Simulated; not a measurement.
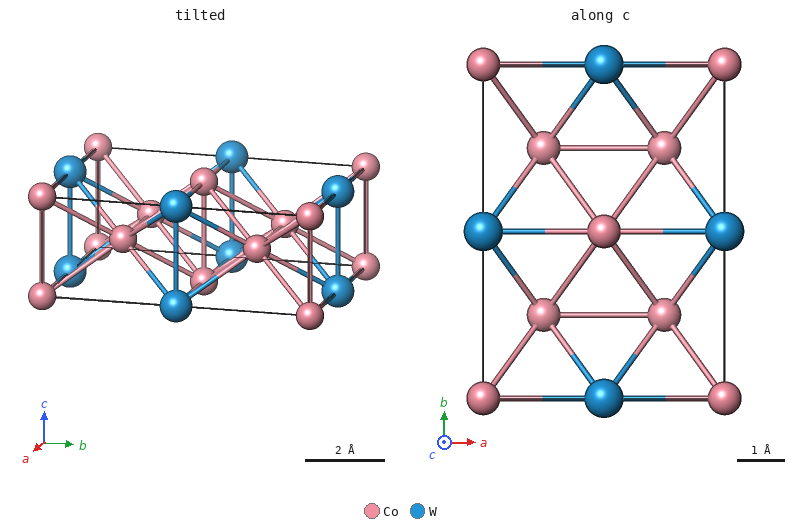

Crystal structure, ball-and-stick style, seen slightly off an axis and along the c axis. The conventional unit cell is outlined; an atom on or near a face, edge or corner is repeated at each equivalent position. Cell: a = 5.14 Å, b = 7.11 Å, c = 2.63 Å, α = 90.00°, β = 90.00°, γ = 90.00°.

Its origin is a structure type filled with these elements by a generator (whether the compound takes this form wasn't checked). Earlier steps of the study may have refined or changed the cell and positions. A calculation with the program used it as input.

What can be read from this drawing?

Answer. Its composition is Co₃W. It takes space group Cmmm (No. 65) on a base-centred orthorhombic lattice. Counting shared atoms by their share gives 6 Co, 2 W, or 8 atoms. Each W is bonded to ten Co and two W in a cuboctahedral arrangement (about 2.6 Å to Co, 2.6 Å to W). Co takes two kinds of site: 2a with ten Co and two W in a cuboctahedral arrangement (about 2.6 Å to Co, 2.6 Å to W); 4f with eight Co and four W in a cuboctahedral arrangement (about 2.6 Å to Co, 2.6 Å to W). The bonds build a three-dimensional framework.

Theory: DFT PBE, scalar-relativistic, plane waves, PAW. Numerical settings: 420 eV cutoff, k-points about 0.13 Å⁻¹ apart, Gaussian smearing of 0.1 eV, collinear spins.

Which atoms carry magnetic moments in this run, and how do they order?

Answer. The state reached is ferromagnetic. Sizes: Co 0.7 to 1.4 μB; net moment 2.5 μB in the run's cell of 4 atoms.

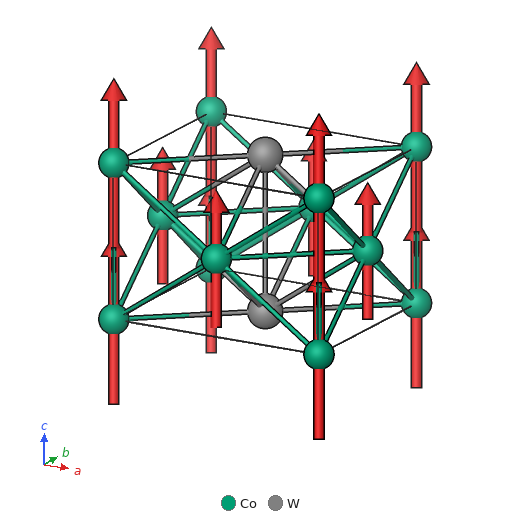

Site moments above 0.25 μB as arrows, small induced ones on non-metal atoms left out (red along the largest or up, blue against, purple across). The run's cell of 4 atoms is drawn, so axes and origin can differ from the first picture.

Does it come out as a metal, or with a gap?

Answer. A metal: bands cross the Fermi level.

What does a Bader analysis give?

Answer. Co -0.22 to 0.00 e; W +0.44 e.

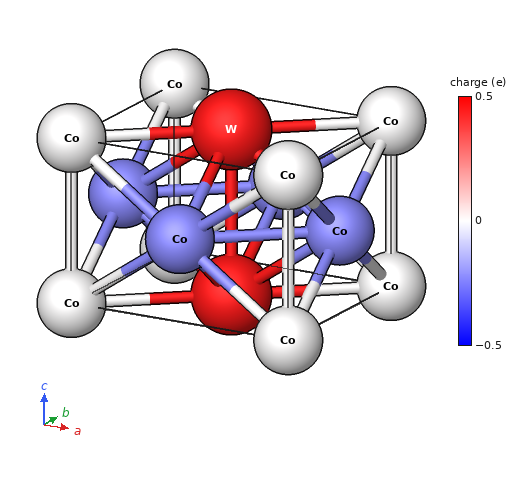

The atoms coloured by those charges. The run's cell of 4 atoms is drawn, so axes and origin can differ from the first picture.

Do the forces and the stress vanish for this geometry?

Answer. Yes. All forces vanish to within 0.01 eV/Å. The pressure is 0.0 GPa, close to zero.

Time and hardware: the run behind this (4 atoms in its input, 2 SCF iterations) took 77 s of wall time on 4 threads of Intel Xeon at 2.7 GHz, with a peak memory of 1.5 GiB. The command was `dft run input.yaml --threads 4 --pin off --max-ram 8192MiB --backend cpu --events-out ev --progress --plain --runs-dir out`. The host was shared, so the time is rough. The program was a development build.
